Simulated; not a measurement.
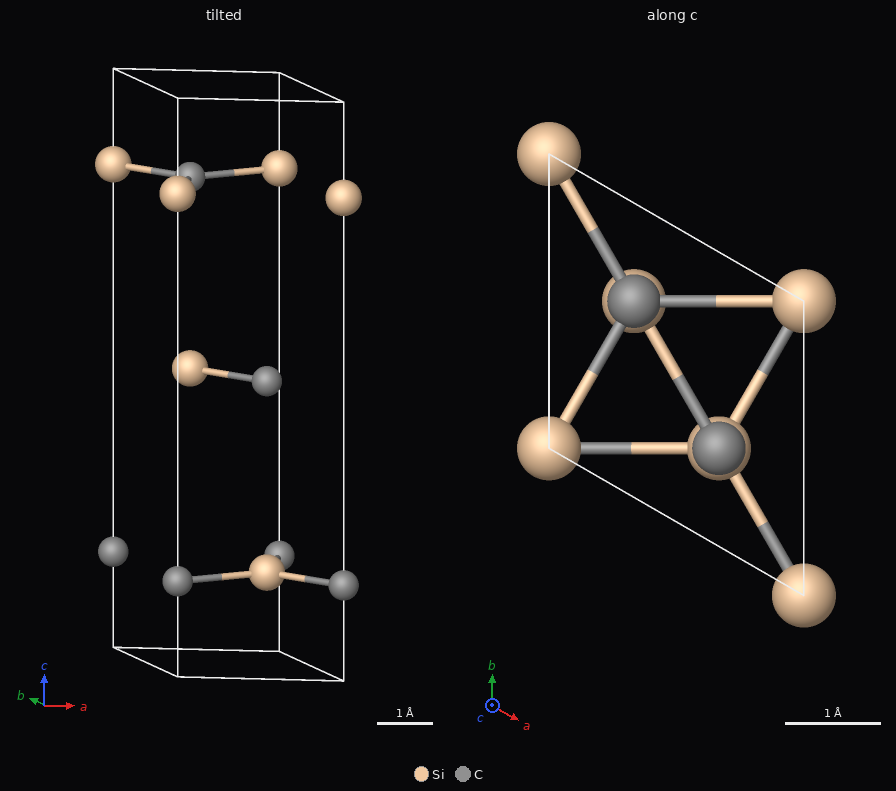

An orthographic ball-and-stick view of the structure, slightly off an axis and along the c axis. The lines enclose the conventional unit cell; boundary atoms appear with their images. Cell: a = 3.10 Å, b = 3.10 Å, c = 10.91 Å, α = 90.00°, β = 90.00°, γ = 120.00°.

Starting structure: a structure type filled with these elements by a generator (whether the compound takes this form wasn't checked). Earlier steps of the study may have refined or changed the cell and positions. It was the input of a calculation with the program.

### Summary of the structure:

Formula: SiC. The atoms follow space group R3m (No. 160); the Bravais lattice is rhombohedral (trigonal R). Content of the cell: 3 Si, 3 C (Z = 3). Each Si atom is coordinated by three C in a trigonal planar arrangement at about 1.8 Å. C is surrounded by three Si in a trigonal planar arrangement at about 1.8 Å. The contacts within bonding distance build SiC layers parallel to (001).

The numbers come from an electronic-structure code, DFT PBE, scalar-relativistic, plane waves, PAW, using an energy cutoff of 420 eV, k-points about 0.20 Å⁻¹ apart, Gaussian smearing of 0.02 eV, no spin polarisation.

### What is the electronic character?

A semiconductor at this level, with a gap of 1.76 eV, indirect.

### What net charge does each kind of atom have (Bader)?

Si +2.67 e; C -2.67 e.

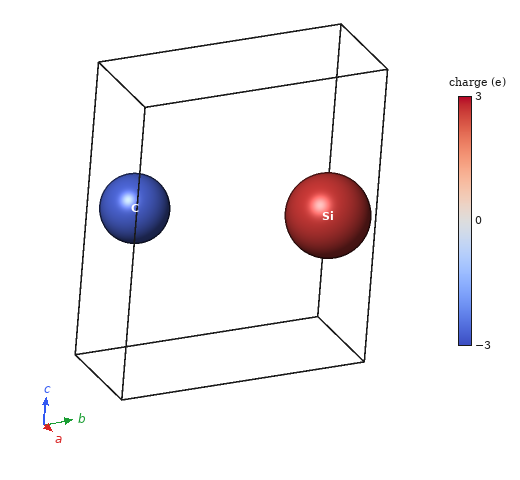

The atoms coloured by those charges. The run's cell of 2 atoms is drawn in a reduced setting, so axes and origin can differ from the first picture.

### Can this geometry be taken as optimised?

Yes. All forces vanish to within 0.01 eV/Å. The pressure is 0.0 GPa, close to zero.

Timing: the PBE single point behind this (2 atoms in its input) needed 36 s of wall time on one thread of Arm Neoverse V2, with a peak memory of 0.36 GiB. The command was `dft run input.yaml --threads 1 --pin off --max-ram 2560MiB --backend cpu --events-out ev --progress --plain --runs-dir out`. The host was shared with other jobs. The program was a development build.
